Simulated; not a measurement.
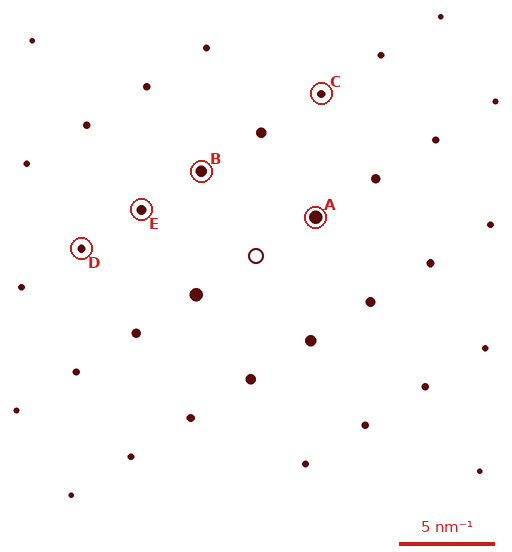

The pattern is a kinematic simulation for 120 kV electrons (no multiple scattering; isotropic B = 0.5 Å²). The zone axis points towards the electron source and the pattern is seen from the source side.

Crystal: Te, space group Im-3m (No. 229), a = 3.762 Å. Structure: the input geometry of an electronic-structure calculation (not necessarily at equilibrium); the starting structure was generated, so it need not be a known form of this composition.

Spot A is indexed -1 1 0 and spot B 0 0 2.

Give hkl for C, D, E.

Answer. C = 2A + B = -2 2 2 (d = 1.086 Å). D = −2A + B = 2 -2 2 (d = 1.086 Å). E = −A + B = 1 -1 2 (d = 1.536 Å).

Which zone axis is this?

Answer. The cross product of A and B is parallel to [110]; every spot obeys hu + kv + lw = 0.

What are the spacings of A and B and the angle between them?

Answer. d(A) = 2.660 Å, d(B) = 1.881 Å, and the angle is 90.0°.

Time and hardware: the run behind this took 1.2 s on 2 threads of Intel Xeon Platinum 8488C (Sapphire Rapids). The host was shared with other jobs. The program was a development build.
